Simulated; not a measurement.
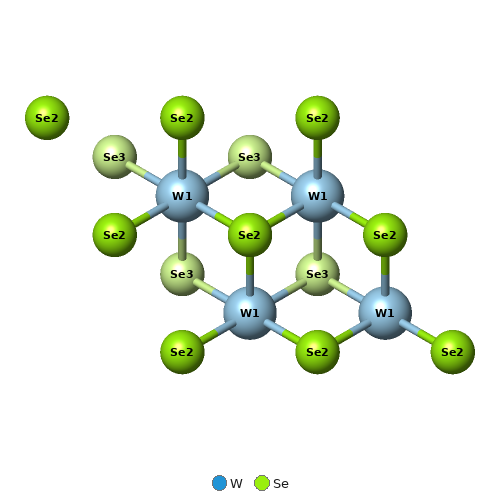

The system is Pt on a two-dimensional sheet of WSe₂ of the 1T type (3 atoms of substrate and one adsorbate in a 1 × 1 cell); the picture shows it without the atoms that are moved over the map. 
- Pt is moved over the surface cell; relaxed at each place: the height of the adsorbate's atoms; substrate rigid; the origin of the map has the adsorbate above Se2.
- Places are given modulo a cell vector. The map is drawn in real space over the plane of the surface.
- Grid: 6 × 6 points; 10 points were computed and 26 follow by symmetry.
- Energies: meV, counted from the lowest grid point.
- With one adsorbate in each 1 × 1 cell, its nearest image is 3.2 Å away, so neighbouring adsorbates interact.
- Theory: DFT PBE+D3(BJ), scalar-relativistic, plane waves, PAW. Settings: cutoff 420 eV, k-mesh 9×9×1, gaussian smearing 0.1 eV, spin-polarised.

Range: position of Pt4 along the first surface vector from 0.000 to 0.833; position of Pt4 along the second surface vector from 0.000 to 0.833.

Predict the map.

Answer. The lowest grid point is at the top site over a surface Se atom, (0/6, 0/6) of the cell vectors. There is a further well near a bridge site between two Se atoms, (0/6, 3/6) of the cell vectors (31 meV above the lowest at that grid point). The highest grid point, a threefold hollow over a second-layer W atom, (4/6, 2/6) of the cell vectors, lies 133 meV above the lowest. On the interpolated surface the easiest way out of the lowest well to the well at a bridge site between two Se atoms, (0/6, 3/6) of the cell vectors passes a barrier of about 55 meV. At the lowest point the adsorbate has 1 Se at 2.36 Å as nearest neighbours, at the highest 3 Se at 2.62 Å. Its relaxed height above the top atom is 2.36 Å at the lowest and 1.83 Å at the highest point.

```tsv
second ↓, first →	0/6	1/6	2/6	3/6	4/6	5/6
5/6	19	49	79	79	49	19
4/6	55	79	127	79	55	60
3/6	31	79	79	31	94	94
2/6	55	49	55	94	133	94
1/6	19	19	60	94	94	60
0/6	0	19	55	31	55	19
```

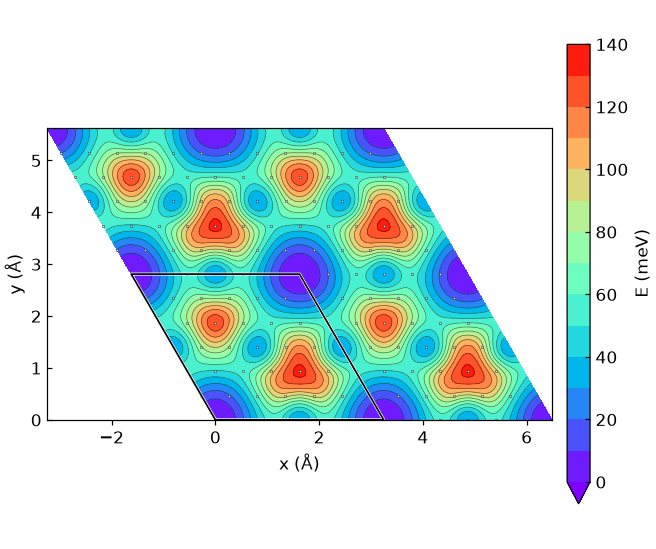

Drawn: filled contours, dots at the grid points, the outline of one cell of the 2 × 2 shown. Between grid points the surface is interpolated.

Each point was launched as `dft run input.yaml --threads 2 --pin off --max-ram 6144MiB --backend cpu --events-out ev --progress --plain --runs-dir out`. Time for the 10 points that were run: 24 min on 2 threads of Arm Neoverse N1, on a shared host.

PAW datasets: the set soft_1.
